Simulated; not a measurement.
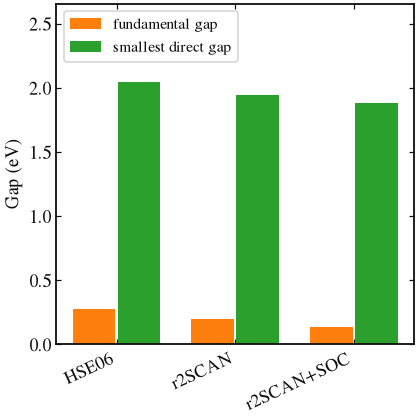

Gaps of Mg₂Ge, space group I4/mmm, 3 atoms in the cell, antifluorite type, epitaxial (xy) strain −4.0%, at several levels of theory on one cell (plane waves and PAW; edges over the mesh and the special points).

Question: How does the gap depend on the level, and does its kind change?

Answer: In rising order: r2SCAN+SOC 0.14 eV, r2SCAN 0.20 eV and HSE06 0.28 eV. It is indirect at every level.

Run times: 3 timed runs behind this (inputs of 3 atoms) took 4.7 s to 1.8 min of wall time each, on 2 threads of AMD EPYC 7R13 (Zen 3), plus one NVIDIA H100 GPU for 2 of the runs. The hosts were shared, and the program was a development build.
